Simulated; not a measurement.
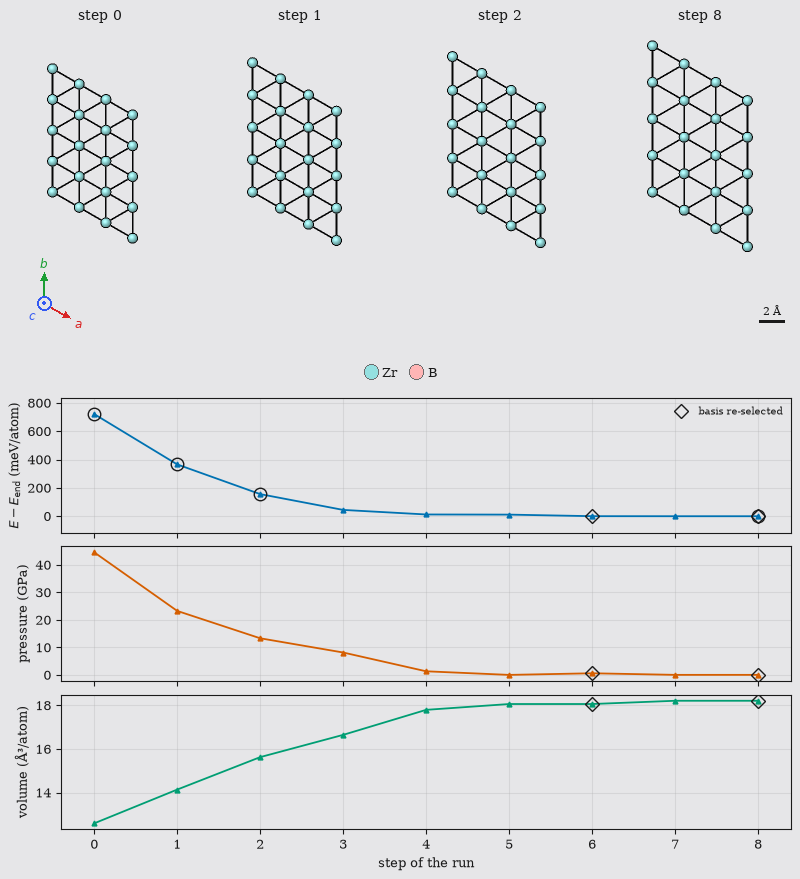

Frames of a relaxation of solid ZrB (a generated structure, set up in P6/mmm) (coarse preliminary run), marked on the history of the run. A ball-and-stick model of the cell of the calculation, repeated 3 × 4 × 1 with one cell outlined, seen along the c axis.

These are results of an electronic-structure code, DFT PBE, scalar-relativistic, plane waves, PAW, not measurements. Settings: plane-wave cutoff 420 eV; k-point mesh 6 × 6 × 4; occupations gaussian; smearing width 0.1 eV; no spin polarisation; cell and atoms relaxed; force threshold 0.04 eV/Å; at most 70 steps.

Describe the path.

Answer. After 6 accepted moves (8 points after the start) the energy has fallen by 721 meV per atom. All forces vanish by symmetry, so only the cell relaxes. The pressure goes from 44.58 to 0.05 GPa. At 2 points the geometry stayed and the basis and grid were re-selected for the new cell (energy shift of 11.0 meV per atom at most each time). No atom moves by more than 0.005 Å relative to the cell. Cell: a = b 2.488 → 2.951 Å (+18.6 %), c 4.696 → 4.831 Å (+2.9 %). Volume +44.6 %. Near-neighbour distances that change, for instance: Zr–Zr 2.488 → 2.951 Å, B–Zr 2.348 → 2.416 Å. The space group stays P6/mmm (No. 191). The run took 12 s on 1 thread of Arm Neoverse N1, with other jobs on the host, peak memory 0.28 GiB. Energy changes below include the shifts from bases selected anew. From step 0 to 1: volume +12.3 %, energy −355 meV per atom. From step 1 to 2: volume +10.5 %, energy −210 meV per atom. From step 2 to 8: volume +16.5 %, energy −156 meV per atom.

```json
{"step": "0", "E − E(0), meV/atom": "0.00", "pressure, GPa": "44.58", "volume, Å³/atom": "12.592", "note": ""}
{"step": "1", "E − E(0), meV/atom": "-355.41", "pressure, GPa": "23.29", "volume, Å³/atom": "14.140", "note": ""}
{"step": "2", "E − E(0), meV/atom": "-565.13", "pressure, GPa": "13.34", "volume, Å³/atom": "15.628", "note": ""}
{"step": "3", "E − E(0), meV/atom": "-676.69", "pressure, GPa": "8.17", "volume, Å³/atom": "16.649", "note": ""}
{"step": "4", "E − E(0), meV/atom": "-708.88", "pressure, GPa": "1.35", "volume, Å³/atom": "17.796", "note": ""}
{"step": "5", "E − E(0), meV/atom": "-709.90", "pressure, GPa": "0.04", "volume, Å³/atom": "18.063", "note": ""}
{"step": "6", "E − E(0), meV/atom": "-720.94", "pressure, GPa": "0.63", "volume, Å³/atom": "18.063", "note": "same geometry, new basis"}
{"step": "7", "E − E(0), meV/atom": "-721.28", "pressure, GPa": "0.05", "volume, Å³/atom": "18.212", "note": ""}
{"step": "8", "E − E(0), meV/atom": "-721.35", "pressure, GPa": "0.05", "volume, Å³/atom": "18.212", "note": "same geometry, new basis"}
```

Limits of the set-up: the k-point mesh may be coarse for a cell with partly filled bands.
